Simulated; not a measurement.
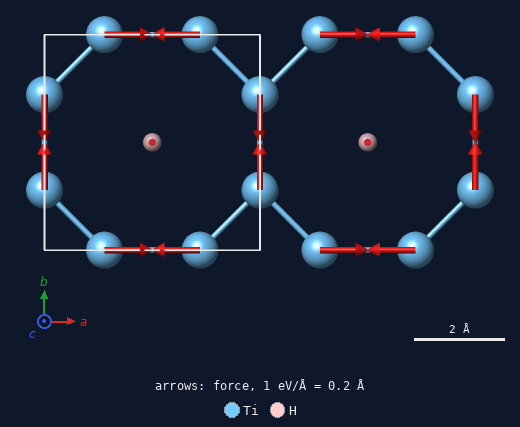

Starting geometry of solid Ti4H (a generated structure, set up in P4mm) (coarse preliminary run) with the computed forces as red arrows. The picture is a ball-and-stick view of the cell of the calculation, repeated 2 × 1 × 1 with one cell outlined, seen along the c axis.

Level of theory: DFT PBE, scalar-relativistic, plane waves, PAW. Settings: plane-wave cutoff 420 eV; k-point mesh 4 × 4 × 6; occupations gaussian; smearing width 0.1 eV; no spin polarisation; cell and atoms relaxed; force threshold 0.04 eV/Å; at most 70 steps.

**Is this structure relaxed? If not, where do the atoms go?**

It isn't relaxed: the largest force vector, on Ti atoms, is 5.50 eV/Å. The final displacements follow the starting forces only in part (cosine between the two patterns 0.40). The energy falls by 1178 meV per atom in 12 accepted moves (15 points after the start). The largest force component goes from 5.5 to 0.019 eV/Å. The pressure goes from 30.55 to 0.04 GPa. The line search rejected the trial step at point 7 of the run, counted from 0. At 2 points the geometry stayed and the basis and grid were re-selected for the new cell (energy shift of 38.0 meV per atom at most each time). The H atom moves most relative to the cell: 0.46 Å along −c. By element the largest moves are H 0.46 Å, Ti 0.15 Å. The drawn cell changes as follows: a = b 4.834 → 6.149 Å (+27.2 %), c 3.053 → 2.575 Å (−15.7 %); the volume changes by +36.5 %. Near-neighbour distances that change, for instance: Ti–Ti 2.690 → 3.610 Å, Ti–Ti 1.902 → 2.553 Å, H–Ti 2.736 → 3.326 Å, Ti–Ti 3.053 → 2.575 Å. The space group, which depends on the tolerance, stays P4mm (No. 99).

Run time: the PBE cell relaxation behind this (5 atoms in its input) took 98 s on one thread of Intel Xeon at 2.7 GHz, with a peak memory of 0.38 GiB. The command was `dft run input.yaml --threads 1 --pin off --max-ram 2560MiB --backend cpu --events-out ev --progress --plain --runs-dir out`. The host was shared, and the program was a development build.
